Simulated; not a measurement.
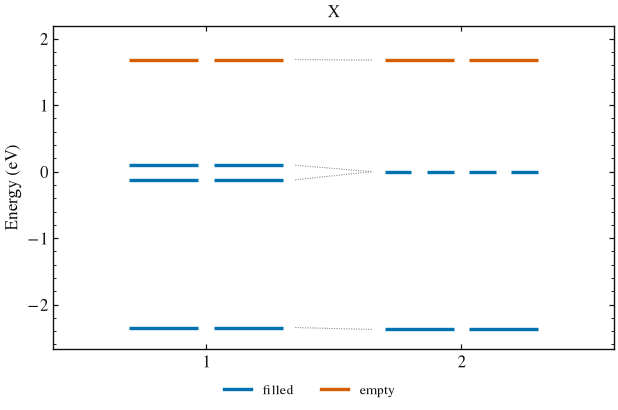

Levels at X, each bar one state with spin counted. Zero is the valence top without spin-orbit coupling, and the two sets are aligned on the mean of the six top valence states at X.

System: zincblende LuP, space group F-43m (No. 216), 2 atoms in the primitive cell, relaxed with r2SCAN; cubic a = 6.137 Å. Run without spin-orbit coupling: PBE, built-in PAW set, 8×8×8 k mesh, 420 eV cutoff, Fermi-Dirac smearing of 0.02 eV. Run with it: PBE, built-in PAW set, 8×8×8 k mesh, 420 eV cutoff, fixed occupations. Neither carries moments.

Q: Which column includes spin-orbit coupling?

A: Column 1: it splits levels that are degenerate in column 2.

Q: How does spin-orbit coupling change the valence top at X?

A: Without it a twofold level lies 2.373 eV above a single one. The coupling mixes them into three pairs, the lower two 0.219 and 2.441 eV under the top one.

Q: What happens to the direct gaps?

A: The vertical gap goes from 1.68 to 1.59 eV at X.

Q: And the smallest gap over all k points computed?

A: It narrows from 1.68 eV (valence top at X, conduction bottom at X) to 1.59 eV.

LDA, GGA and most meta-GGA functionals understate gaps. Semilocal functionals put the filled 4f levels of Lu too high. The cell was built by a generator and needn't be a form met in nature.

Cost: of two timed runs behind this (inputs of 2 atoms), the shorter needed 2.5 s of wall time and the longer 11 s, on 2 threads (processor not recorded). Among them: PBE single point, 2.5 s. Launch command of the longer: `dft run input.yaml --threads 2 --pin off --max-ram 2211MiB --backend cpu --events-out ev --progress --plain --runs-dir out`. The program was a development build.
